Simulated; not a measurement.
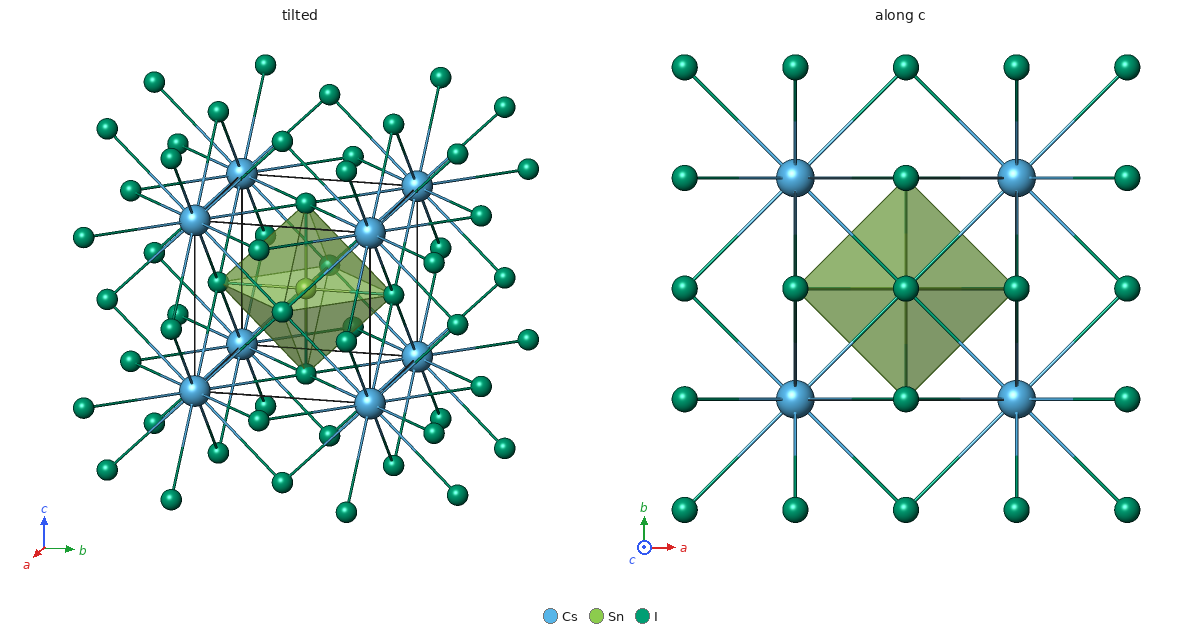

We look at a polyhedral model of the crystal slightly off an axis and along the c axis. The edges of the conventional unit cell are marked. Some atoms of the next cells are drawn as well.

CsSnI$_{3}$, space group P4/mmm (No. 123), a = 6.366 Å, b = 6.366 Å, c = 6.212 Å, α = 90.00°, β = 90.00°, γ = 90.00°. Provenance: a structure type filled with these elements by a generator (whether the compound takes this form wasn't checked). The cell was then strained or its atoms displaced on purpose. It went into a calculation with the program.

This one geometry was computed with an electronic-structure code (DFT, plane waves, PAW) at four levels of theory: HSE06, r2SCAN, r2SCAN with spin-orbit coupling and PBE. It was relaxed with r2SCAN and then strained.

Question: How does the band gap change with the level of theory?

Answer: r2SCAN with spin-orbit coupling: a gap of 0.24 eV, direct; PBE: a gap of 0.47 eV, direct; r2SCAN: a gap of 0.60 eV, direct; HSE06: a gap of 0.94 eV, direct.

Question: Collect the results in a table.

Answer:
| level | cutoff (eV) | k-mesh of the run's cell | gap (eV) | pressure (GPa) |
| --- | --- | --- | --- | --- |
| HSE06 | 420 | 2×2×2 | 0.94 | 0.7 |
| r2SCAN | 500 | 4×4×4 | 0.60 | -0.5 |
| r2SCAN with spin-orbit coupling | 500 | 4×4×4 | 0.24 | -0.5 |
| PBE | 420 | 4×4×4 | 0.47 | -0.1 |

Gaps are taken on the k-mesh, the band path or extra points of each run.

Timing: 4 timed runs behind this (inputs of 5 atoms) took 5.1 to 16 s of wall time each, on 2 threads of AMD EPYC 7R13 (Zen 3), plus one NVIDIA H100 GPU for 2 of the runs. For example: PBE single point, 5.1 s on 2 threads; r2SCAN single point, 11 s on 2 threads; HSE06 single point, 16 s on one NVIDIA H100 GPU, with 2 threads. The times give a sense of scale, and aren't a controlled comparison. The hosts were shared, so the times are rough. The program was a development build.
